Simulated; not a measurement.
## Geometry relaxation, with input and output: Ni

- system: Ni (slab, 3 atoms in the cell)
- method: DFT, PBE, all-electron LAPW, scalar-relativistic, spin-polarised

It belongs to a series of runs on one base structure; here: atoms relaxed, LAPW. Figures and captions count atoms from 1; the log counts them from 0 in places.

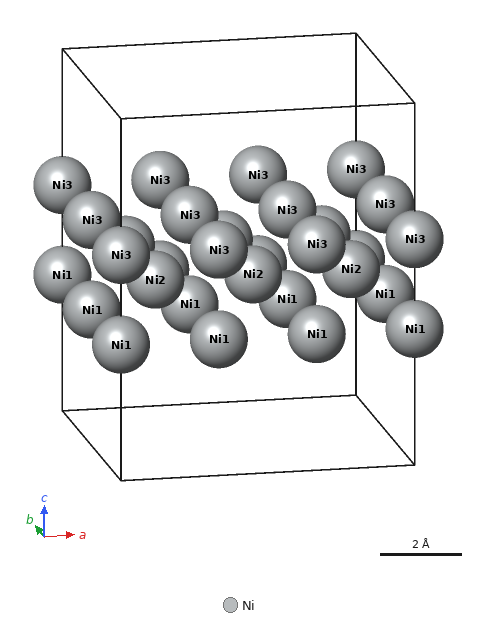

**Figure 1.** The starting structure (spheres-only view of the 3 × 2 repeat of the cell, with the vacuum cut short, seen slightly off an axis; atoms are numbered from 1 in the order of the input).

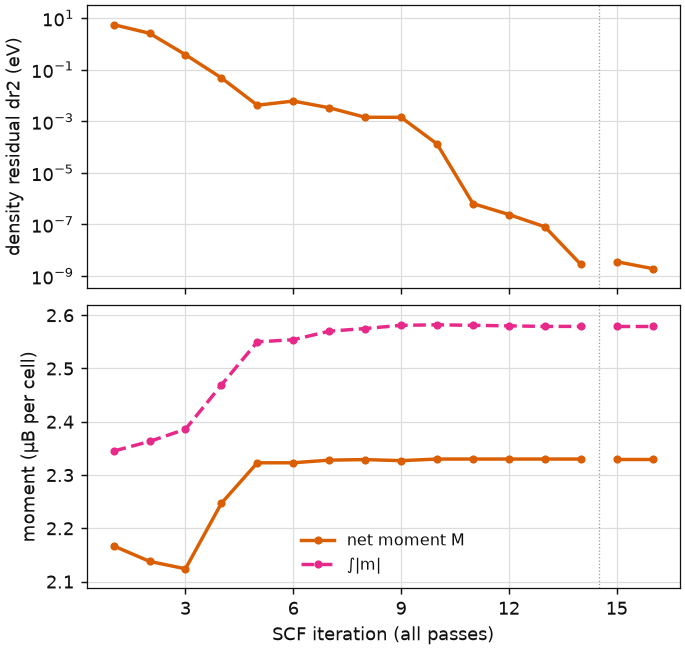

**Figure 2.** Convergence of the self-consistent field: density residual dr2 and magnetic moment against the SCF iteration. The dotted lines part the SCF passes of the relaxation: geometry steps, rejected trials and re-solves on a re-selected basis. The passes take 14 and 2 iterations. The net moment goes from 2.2 to 2.3 μB per cell.

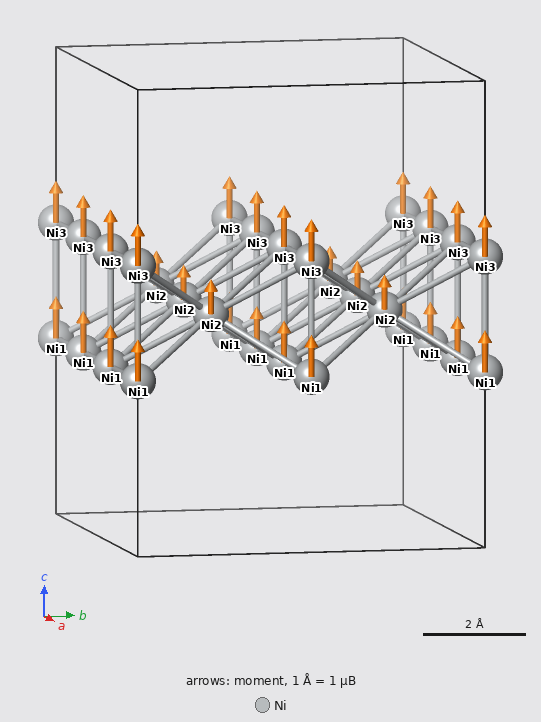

**Figure 3.** Magnetic moments of the sites as orange arrows (ball-and-stick view of the 3 × 2 repeat of the cell, with the vacuum cut short, seen slightly off an axis; atoms are numbered from 1 in the order of the input); small moments hardly show. The run is collinear, so the axis drawn is arbitrary. Site moments: Ni1, Ni3 (0.84 μB); Ni2 (0.70 μB). They are counted near the atoms and needn't add up to the moment of the cell.

These pictures come from the run below.

### Input
```yaml
crystal:
  lattice:
    - [2.4880368655, 0.0, 0.0]
    - [0.0, 3.5186154789, 0.0]
    - [0.0, 0.0, 18.488]
  atoms:
    - { symbol: Ni, position: [0.0, 0.0, 0.4376885799], spin: 1.0 }
    - { symbol: Ni, position: [0.5, 0.5, 0.5000000073], spin: 1.0 }
    - { symbol: Ni, position: [0.0, 0.0, 0.5623114128], spin: 1.0 }
magnetization:
  spin_polarized: true
kpoints:
  mp_grid: { grid: [15, 10, 1] }
scf:
  occupations: { method: fermi_dirac, width: 0.05 }
hamiltonian:
  xc: pbe
  pseudopotentials: { kind: all_electron, lapw: { basis_error: 0.001 } }
output:
  forces: true
  stress: true
  eigenvalues: true
relax:
  f_tol: 0.01
  max_steps: 12
efield:
  axis: 3
  amplitude: 0
  dipole_correction: true
```

Launch command:
```bash
dft run input.yaml --threads 2 --pin off --max-ram 6144MiB --backend cpu --events-out ev --progress --plain --runs-dir out
```

### Output
```
The last accepted step is kept in [file] (removed where the run ends without a failure and the disk answers)
LAPW: plane waves up to 10.229 Å⁻¹, error target 1.0e-3 eV per atom; small_component_spin mean_spin; Ni in spheres of 1.117 Å, 18 of its electrons in bands, Dirac shells [] (how accurate: hamiltonian.pseudopotentials.lapw.basis_error, Limitations)
Engine: dft, aarch64-unknown-linux-gnu
Pseudopotentials: kind: all_electron
Pseudopotential: Ni, LAPW, valence charge 18, lapw/all_electron/scalar/gaussian/Ni, Koelling and Harmon's equation, gaussian nucleus
Functional definition: PBE
  parameter kappa = 0.804
  parameter beta = 0.06672455060314922
  exchange = pbe_x(kappa = kappa, mu = beta*pi^2/3)
  correlation = pbe_c(beta = beta)
Crystal: 3 atoms, lattice volume = 161.852 Å³
Basis set: ecut = 398.6459209269309 eV, 2847 PW (Γ), exchange–correlation at level 2
Bands: 35, of which v1, the nominal top of the filled ones, is band 27 counted from 1 (26 counted from 0)
Symmetry: 4 space group operations
k-points: 48 of 150
Non-local potential: Ni, projectors of the file, none
Initial density: superposition of atomic densities (neutral atoms: chi_scale 0, normalization atom)
Starting moments: Σ|m| = 3 μB on 3 of 3 sites
Initial wavefunctions: plane waves of lowest kinetic energy (no species holds an atomic orbital)
Functional: x = pbe(κ = 0.804, μ = 0.2195149727645171), c = pbe(β = 0.06672455060314922)
iter 1 solved again at ethr=1.03e-2 eV; its pass at ethr=1.00e-1 eV (dr2=5.56e0 eV) is discarded
SCF iter   1: F=—  HF=-124147.201419 eV  |F-HF|=—  |Δ(HF+E_count)|=         —  Δρ=1.69e-2 (↑9.30e-3 ↓1.69e-2)  dr2=5.60e0  dr2_m=6.67e-2  M=2.167 μB ∫|m|=2.345 μB  β_m=1.00  ethr=1.03e-2  p=0.000 e·Å  D=6.50e-16 V/Å  ΔV_dip=-0.00 eV  dr2_dipole=9.55e-11  V_vac-E_F(+/−)=8.08/8.08 eV  ⟨swp⟩=2.0  Hψ=22596  notcnv=0
Mixer restart at iter 1: flushing history
efield: sawtooth ramp at fractional position 0.9500 (placed from the atoms, in the widest stretch of the axis that holds none; the zero of the levels goes with the place), width 0.1000; the density the first Hamiltonian is built on has a dipole p = 0.000 e·Å; the dipole correction subtracts the counter field D = 1.51e-14 V/Å, which shifts the + side's vacuum level by -0.00 eV against the − side's; the planar-averaged density in the ramp window peaks in size at 2.7e-7 e/Å³
preconditioner: auto → LDOS  [metal: Δε(μ)=0.018 eV  Ē_g=7.900 eV  σ=0.050 eV  W_gap=0.09  n_scr=30 (ndim 8)  ℏωp=16.0 eV  f_vac=0.690  D(μ)=6.96/eV (n_scr^D=56)]
spin=Collinear: LDOS preconditioning applied to the charge; magnetization (m = ρ↑ − ρ↓) channel mixes plain (no charge-response kernel on spin).
SCF iter   2: F=—  HF=-124146.464053 eV  |F-HF|=—  |Δ(HF+E_count)|=   7.37e-1  Δρ=8.80e-3 (↑7.71e-3 ↓8.80e-3)  dr2=2.58e0  dr2_m=1.31e-3  M=2.138 μB ∫|m|=2.363 μB  β_m=0.39  ethr=1.03e-2  p=-0.000 e·Å  D=-2.64e-8 V/Å  ΔV_dip=0.00 eV  dr2_dipole=1.11e-11  V_vac-E_F(+/−)=7.04/7.04 eV  ⟨swp⟩=2.2  Hψ=10001  notcnv=0  defer=1
density mixer auto → msr1: a metal under ldos (density of states about μ 3.09 of a free-electron gas's, 30 screened modes)
SCF iter   3: F=—  HF=-124146.038732 eV  |F-HF|=—  |Δ(HF+E_count)|=   4.25e-1  Δρ=6.60e-3 (↑6.60e-3 ↓3.60e-3)  dr2=3.82e-1  dr2_m=1.39e-2  M=2.124 μB ∫|m|=2.386 μB  β_m=0.70  ethr=4.79e-3  p=-0.000 e·Å  D=-2.37e-9 V/Å  ΔV_dip=0.00 eV  dr2_dipole=2.07e-12  V_vac-E_F(+/−)=5.55/5.55 eV  ⟨swp⟩=3.0  Hψ=10315  notcnv=0
SCF iter   4: F=—  HF=-124146.120588 eV  |F-HF|=—  |Δ(HF+E_count)|=   8.19e-2  Δρ=2.16e-3 (↑2.16e-3 ↓8.98e-4)  dr2=4.82e-2  dr2_m=1.34e-3  M=2.247 μB ∫|m|=2.469 μB  β_m=0.69  ethr=7.07e-4  p=-0.000 e·Å  D=-1.44e-7 V/Å  ΔV_dip=0.00 eV  dr2_dipole=1.29e-12  V_vac-E_F(+/−)=4.72/4.72 eV  ⟨swp⟩=3.4  Hψ=10577  notcnv=0
iter 5 solved again at ethr=7.86e-6 eV; its pass at ethr=8.92e-5 eV (dr2=4.25e-3 eV) is discarded
SCF iter   5: F=—  HF=-124146.131974 eV  |F-HF|=—  |Δ(HF+E_count)|=         —  Δρ=1.35e-3 (↑1.35e-3 ↓5.40e-4)  dr2=4.19e-3  dr2_m=1.13e-3  M=2.323 μB ∫|m|=2.550 μB  β_m=0.69  ethr=7.86e-6  p=0.000 e·Å  D=8.54e-8 V/Å  ΔV_dip=-0.00 eV  dr2_dipole=4.46e-12  V_vac-E_F(+/−)=4.45/4.45 eV  ⟨swp⟩=2.0  Hψ=16908  notcnv=0
the basis was enlarged: its passes take 1.6 MiB over the memory plan, 2 of 2 planned eigensolver slots
SCF iter   6: F=—  HF=-124146.132620 eV  |F-HF|=—  |Δ(HF+E_count)|=   6.46e-4  Δρ=7.74e-4 (↑7.74e-4 ↓3.61e-4)  dr2=6.07e-3  dr2_m=1.02e-4  M=2.323 μB ∫|m|=2.554 μB  β_m=0.84  ethr=7.77e-6  p=0.000 e·Å  D=5.69e-8 V/Å  ΔV_dip=-0.00 eV  dr2_dipole=4.46e-12  V_vac-E_F(+/−)=4.50/4.50 eV  ⟨swp⟩=2.0  Hψ=9353  notcnv=0
SCF iter   7: F=—  HF=-124146.133255 eV  |F-HF|=—  |Δ(HF+E_count)|=   6.35e-4  Δρ=5.14e-4 (↑5.14e-4 ↓3.50e-4)  dr2=3.34e-3  dr2_m=2.83e-5  M=2.328 μB ∫|m|=2.570 μB  β_m=0.75  ethr=7.77e-6  p=0.000 e·Å  D=5.16e-8 V/Å  ΔV_dip=-0.00 eV  dr2_dipole=4.05e-12  V_vac-E_F(+/−)=4.44/4.44 eV  ⟨swp⟩=2.0  Hψ=9347  notcnv=0
SCF iter   8: F=—  HF=-124146.133100 eV  |F-HF|=—  |Δ(HF+E_count)|=   1.55e-4  Δρ=3.89e-4 (↑3.89e-4 ↓2.91e-4)  dr2=1.43e-3  dr2_m=6.97e-6  M=2.329 μB ∫|m|=2.575 μB  β_m=0.76  ethr=6.19e-6  p=0.000 e·Å  D=2.01e-8 V/Å  ΔV_dip=-0.00 eV  dr2_dipole=1.33e-12  V_vac-E_F(+/−)=4.41/4.41 eV  ⟨swp⟩=2.2  Hψ=9414  notcnv=0
SCF iter   9: F=—  HF=-124146.133552 eV  |F-HF|=—  |Δ(HF+E_count)|=   4.52e-4  Δρ=3.32e-4 (↑2.14e-4 ↓3.32e-4)  dr2=1.42e-3  dr2_m=1.13e-5  M=2.327 μB ∫|m|=2.581 μB  β_m=0.76  ethr=2.64e-6  p=-0.000 e·Å  D=-6.19e-8 V/Å  ΔV_dip=0.00 eV  dr2_dipole=7.00e-13  V_vac-E_F(+/−)=4.45/4.45 eV  ⟨swp⟩=2.4  Hψ=9461  notcnv=0
SCF iter  10: F=—  HF=-124146.133776 eV  |F-HF|=—  |Δ(HF+E_count)|=   2.24e-4  Δρ=9.42e-5 (↑9.42e-5 ↓7.90e-5)  dr2=1.32e-4  dr2_m=3.10e-6  M=2.330 μB ∫|m|=2.582 μB  β_m=0.83  ethr=2.63e-6  p=-0.000 e·Å  D=-9.48e-8 V/Å  ΔV_dip=0.00 eV  dr2_dipole=4.24e-13  V_vac-E_F(+/−)=4.43/4.43 eV  ⟨swp⟩=2.0  Hψ=9409  notcnv=0
SCF iter  11: F=—  HF=-124146.133793 eV  |F-HF|=—  |Δ(HF+E_count)|=   1.71e-5  Δρ=3.45e-5 (↑2.21e-5 ↓3.45e-5)  dr2=6.44e-7  dr2_m=1.09e-6  M=2.330 μB ∫|m|=2.581 μB  β_m=0.91  ethr=2.45e-7  p=0.000 e·Å  D=7.88e-9 V/Å  ΔV_dip=-0.00 eV  dr2_dipole=4.42e-14  V_vac-E_F(+/−)=4.42/4.42 eV  ⟨swp⟩=2.8  Hψ=9491  notcnv=0
SCF iter  12: F=—  HF=-124146.133798 eV  |F-HF|=—  |Δ(HF+E_count)|=   5.41e-6  Δρ=1.31e-5 (↑5.15e-6 ↓1.31e-5)  dr2=2.42e-7  dr2_m=8.38e-8  M=2.330 μB ∫|m|=2.580 μB  β_m=0.84  ethr=1.19e-9  p=-0.000 e·Å  D=-8.72e-8 V/Å  ΔV_dip=0.00 eV  dr2_dipole=1.78e-12  V_vac-E_F(+/−)=4.42/4.42 eV  ⟨swp⟩=3.0  Hψ=10903  notcnv=0
SCF iter  13: F=—  HF=-124146.133798 eV  |F-HF|=—  |Δ(HF+E_count)|=   7.14e-7  Δρ=2.52e-6 (↑1.98e-6 ↓2.52e-6)  dr2=8.12e-8  dr2_m=1.51e-9  M=2.330 μB ∫|m|=2.579 μB  β_m=0.87  ethr=4.49e-10  p=0.000 e·Å  D=8.09e-9 V/Å  ΔV_dip=-0.00 eV  dr2_dipole=8.77e-15  V_vac-E_F(+/−)=4.42/4.42 eV  ⟨swp⟩=3.0  Hψ=10895  notcnv=0
SCF iter  14: F=-124146.133798 eV  HF=-124146.133798 eV  |F-HF|=3.90e-9  |Δ(HF+E_count)|=   3.39e-8  Δρ=7.74e-7 (↑4.70e-7 ↓7.74e-7)  dr2=2.83e-9  dr2_m=2.33e-10  M=2.330 μB ∫|m|=2.579 μB  ethr=1.50e-10  p=-0.000 e·Å  D=-3.41e-8 V/Å  ΔV_dip=0.00 eV  dr2_dipole=2.31e-12  V_vac-E_F(+/−)=4.42/4.42 eV  ⟨swp⟩=2.9  Hψ=9545  notcnv=0
SCF 1 converged in 14 iterations: F = -124146.133798 eV  dr2 = 2.83e-9
relax step   1: F+E_penalty+E_count = -124146.13379760 eV  Δ(F+E_penalty+E_count) = +0.000e0 eV  max|allowed force component| = 2.963e-3 eV/Å  Δτ_max = 0.0000 Å  (14 SCF iters, dr2 threshold 2.50e-6 eV, accepted)
Initial density: handed on by an earlier stage of this run
Starting moments: Σ|m| = 3 μB on 3 of 3 sites; this step starts from the density that it was given
Initial wavefunctions: those handed on with the density
iter 1 solved again at ethr=6.47e-12 eV; its pass at ethr=1.00e-1 eV (dr2=3.49e-9 eV) is discarded
SCF iter   1: F=—  HF=-124146.133798 eV  |F-HF|=—  |Δ(HF+E_count)|=         —  Δρ=8.10e-7 (↑4.77e-7 ↓8.10e-7)  dr2=3.58e-9  dr2_m=3.20e-10  M=2.330 μB ∫|m|=2.579 μB  β_m=1.00  ethr=6.47e-12  p=-0.000 e·Å  D=-3.41e-8 V/Å  ΔV_dip=0.00 eV  dr2_dipole=1.62e-13  V_vac-E_F(+/−)=4.42/4.42 eV  ⟨swp⟩=2.0  Hψ=13367  notcnv=0
efield: sawtooth ramp at fractional position 0.9500 (handed on by an earlier solve), width 0.1000; the density the first Hamiltonian is built on has a dipole p = -0.000 e·Å; the dipole correction subtracts the counter field D = -3.41e-8 V/Å, which shifts the + side's vacuum level by +0.00 eV against the − side's; the planar-averaged density in the ramp window peaks in size at 1.8e-7 e/Å³
preconditioner: auto → LDOS  [metal: Δε(μ)=0.002 eV  Ē_g=6.598 eV  σ=0.050 eV  W_gap=0.01  n_scr=8 (ndim 8)  ℏωp=16.0 eV  f_vac=0.708  D(μ)=5.85/eV (n_scr^D=42)]
spin=Collinear: LDOS preconditioning applied to the charge; magnetization (m = ρ↑ − ρ↓) channel mixes plain (no charge-response kernel on spin).
SCF iter   2: F=-124146.133798 eV  HF=-124146.133798 eV  |F-HF|=1.14e-9  |Δ(HF+E_count)|=   4.47e-9  Δρ=5.46e-7 (↑2.97e-7 ↓5.46e-7)  dr2=1.94e-9  dr2_m=5.24e-11  M=2.330 μB ∫|m|=2.579 μB  ethr=6.47e-12  p=-0.000 e·Å  D=-2.08e-8 V/Å  ΔV_dip=0.00 eV  dr2_dipole=1.79e-12  V_vac-E_F(+/−)=4.42/4.42 eV  ⟨swp⟩=2.2  Hψ=9363  notcnv=0
SCF 2 converged in 2 iterations: F = -124146.133798 eV  dr2 = 1.94e-9
relax step   2: F+E_penalty+E_count = -124146.13379761 eV  Δ(F+E_penalty+E_count) = -2.547e-9 eV  max|allowed force component| = 3.002e-3 eV/Å  Δτ_max = 0.0000 Å  (2 SCF iters, accepted)
SCF converged after 2 iterations
Stability not checked: this state was not tested for a lower state beside it, because the mixer in use, unlike msr1, does not test its closes by its own steps (another_mixer; see scf.mixing.algorithm and scf.lower_state_search)
Magnetization: 2.3303 μB (28.1651 up, 25.8349 down)
Absolute magnetization: 2.5791 μB (∫|ρ↑−ρ↓|)
Spin contamination: 0.0297 ħ² per cell (⟨S²⟩ above its minimum at these occupations)
Per-site moments (μB) at R_I (Å): [(0.8362947156131355, 1.1174530466564228), (0.6974153894357169, 1.1174530466564228), (0.836295823596668, 1.1174530466564228)]
Free energy (F): -124146.133798 eV
Harris-Foulkes:  -124146.133798 eV  (|F-HF|=1.14e-9)
Internal energy: -124146.087275 eV  (E = F + TS)
E sigma→0 (E₀):  -124146.110536 eV
Entropy (-TS):   -0.046523 eV (-15.508 meV/atom)
Fermi energy:    0.227104 eV
Dipole field:    D = -0.000000 V/Å  (p = -0.000000 e·Å, saw-weighted, corrected)
Work function:   Φ+ = 4.4237 eV   Φ− = 4.4237 eV
Levels:          The Fermi level and band energies are counted from a zero that moves with the ramp; work functions are not
--- Per-component energies (eV) ---
  E_band       = -1808.508134
  E_kinetic    = 126131.403465
  E_xc         = -5189.972384
  E_efield     = 0.000000  (sawtooth field / dipole correction)
  E_electrostatic = -245087.518356  (all electrons and nuclei)
  E_smearing   = -0.046523  (= −TS)
  E_closure    = 0.000000  (closes the sum)
  E_atoms      = -124127.267711  (free atoms, spherical and without spin; not in F)
  Σ components = -124146.133798   (vs F -124146.133798, Δ=0.00e0)
  Basis errors (estimates in eV, not in F): energy 4.6e-4 per atom: plane waves 4.2e-4 (2.4e-4 summed), levels above the bands 1.7e-60, relativity 5.8e-8, radial functions 3.2e-5, core shells 7.1e-9; eigenvalues (radial functions only) 2.7e-7; not estimated: angular momenta, meshes, grids; target (lapw.basis_error) 1.0e-3; muffin-tin radii Ni 1.117 Å
--- Forces (eV/Å), atoms counted from 1 ---
  atom   1  Ni     0.00000000    -0.00000000    -0.00299820
  atom   2  Ni     0.00000000    -0.00000000    -0.00000111
  atom   3  Ni     0.00000000     0.00000000     0.00300317
  max |Σ_I F_I| component: 3.86e-6 eV/Å
--- Stress (GPa, compression-positive) ---
       -1.815190      -0.000000       0.000000
       -0.000000      -1.406509      -0.000000
        0.000000      -0.000000       0.007942
  P = ⅓ Tr σ = -1.0713 GPa (-10.713 kbar)
--- Band table (eV; the first three rows and the last of 96) ---
  k-point 0 ↑: bands = ["-103.3937", "-103.2351", "-103.2224", "-63.8880", "-63.7931", "-63.7353", "-63.6348", "-63.5831", "-63.5782", "-63.5761", "-63.5542", "-63.5405", "-7.2494", "-3.8937", "-3.7178", "-3.3453", "-2.3128", "-2.2873", "-2.2609", "-2.0220", "-1.9166", "-1.2260", "-1.2069", "-1.1713", "-0.9438", "-0.9393", "-0.8264", "-0.4763", "-0.3077", "1.5881", "4.1870", "4.5575", "4.8002", "5.8923", "6.0689"]
  k-point 1 ↑: bands = ["-103.3935", "-103.2353", "-103.2224", "-63.8889", "-63.7925", "-63.7323", "-63.6365", "-63.5847", "-63.5837", "-63.5782", "-63.5440", "-63.5428", "-7.1289", "-3.8866", "-3.7367", "-3.3112", "-2.4188", "-2.2733", "-2.1152", "-2.0238", "-1.8539", "-1.2857", "-1.2097", "-1.1968", "-0.9772", "-0.8345", "-0.7978", "-0.4692", "-0.3296", "1.6630", "3.9930", "4.2900", "4.6757", "6.0054", "6.1452"]
  k-point 2 ↑: bands = ["-103.3928", "-103.2359", "-103.2224", "-63.8911", "-63.7909", "-63.7245", "-63.6414", "-63.5953", "-63.5853", "-63.5782", "-63.5492", "-63.5286", "-6.7759", "-3.8946", "-3.7798", "-3.2110", "-2.5788", "-2.2061", "-2.0271", "-1.8208", "-1.7332", "-1.4516", "-1.1719", "-1.1601", "-1.0613", "-0.7259", "-0.6900", "-0.4428", "-0.3866", "1.8844", "2.4674", "4.5555", "5.0278", "5.9386", "6.3364"]
  k-point 47 ↓: bands = ["-102.5076", "-102.2108", "-102.1953", "-63.0282", "-62.9873", "-62.8282", "-62.7135", "-62.7029", "-62.6846", "-62.5929", "-62.5910", "-62.5527", "-3.4434", "-2.8946", "-2.7640", "-2.0364", "-1.9116", "-1.7159", "-1.5774", "-0.9951", "-0.8149", "-0.7817", "-0.2020", "-0.0753", "0.3731", "0.4809", "0.6912", "1.8213", "2.4126", "6.0945", "6.8785", "7.5527", "7.8852", "8.2793", "9.2383"]
--- Relaxed structure (2 steps of the walk, 2 accepted, 0 SCFs on fresh bases) ---
  F+E_penalty+E_count = -124146.13379761 eV   max|allowed force component| = 3.002e-3 eV/Å
  atoms:
    - { symbol: Ni, position: [0.0, 0.0, 0.4376885799] }
    - { symbol: Ni, position: [0.5, 0.49999999999999994, 0.5000000073] }
    - { symbol: Ni, position: [0.0, 0.0, 0.5623114128] }
```

### Trajectory as extended XYZ (Å, eV, eV/Å), 2 frames, from step=1 to step=2
```
3
Lattice="2.4880 0.0000 0.0000 0.0000 3.5186 0.0000 0.0000 0.0000 18.4880" Properties=species:S:1:pos:R:3:forces:R:3 step=1 energy=-124146.13380
Ni    0.0000    0.0000    8.0920    0.0000   0.0000  -0.0030
Ni    1.2440    1.7593    9.2440    0.0000   0.0000   0.0000
Ni    0.0000    0.0000   10.3960    0.0000   0.0000   0.0030
3
Lattice="2.4880 0.0000 0.0000 0.0000 3.5186 0.0000 0.0000 0.0000 18.4880" Properties=species:S:1:pos:R:3:forces:R:3 step=2 energy=-124146.13380
Ni    0.0000    0.0000    8.0920    0.0000   0.0000  -0.0030
Ni    1.2440    1.7593    9.2440    0.0000   0.0000   0.0000
Ni    0.0000    0.0000   10.3960    0.0000   0.0000   0.0030
```

### Results in brief

- outcome: converged
- electrons in bands: 54
- free energy: −124146.1338 eV
- Fermi energy: 0.227 eV
- net moment of the cell: 2.33 μB
- integrated absolute moment: 2.58 μB
- final volume: 161.85 Å³
- largest force (length of the vector) at the end: 0.003 eV/Å
- hardware: 2 threads of Arm Neoverse V2, 24 GiB of memory available, shared host
- wall time: 5 min (CPU time 10 min)
- peak memory: 2.9 GiB
